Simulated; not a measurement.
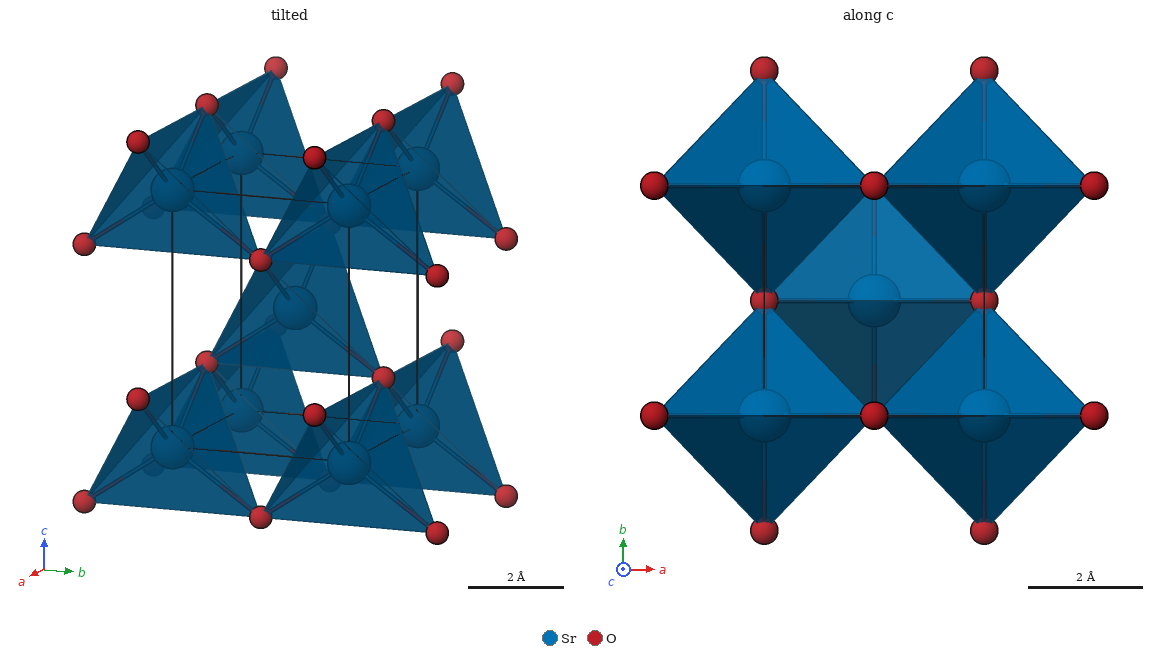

Figure: polyhedral view slightly off an axis and along the c axis. The box is the conventional unit cell; atoms on or close to its faces, edges and corners are drawn wherever they repeat. A few atoms beyond the faces are included.

SrO, space group Imm2 (No. 44), a = 3.861 Å, b = 4.037 Å, c = 5.585 Å, α = 90.00°, β = 90.00°, γ = 90.00°. The structure was taken from a structure type filled with these elements by a generator (whether the compound takes this form wasn't checked). The cell was then strained or its atoms displaced on purpose. The program was used for an electronic-structure calculation on it.

This one geometry was computed with an electronic-structure code (DFT, plane waves, PAW) at three levels of theory: r2SCAN, HSE06 and PBE. It was relaxed with r2SCAN and then strained.

### How does the band gap change with the level of theory?

PBE: a gap of 2.51 eV, indirect; r2SCAN: a gap of 2.88 eV, indirect; HSE06: a gap of 3.84 eV, indirect.

### Collect the results in a table.

| level | cutoff (eV) | k-mesh of the run's cell | gap (eV) | pressure (GPa) |
| --- | --- | --- | --- | --- |
| r2SCAN | 500 | 8×8×8 | 2.88 | -0.1 |
| HSE06 | 420 | 6×6×6 | 3.84 | -0.4 |
| PBE | 420 | 8×8×8 | 2.51 | 0.9 |

Gaps are taken on the k-mesh, the band path or extra points of each run.

Wall times with 2 atoms in the input: PBE single point, 2 s; r2SCAN single point, 4.1 s; HSE06 single point, 33 s. They ran on 4 threads (processor not recorded). This isn't a like-for-like benchmark. The program was a development build.
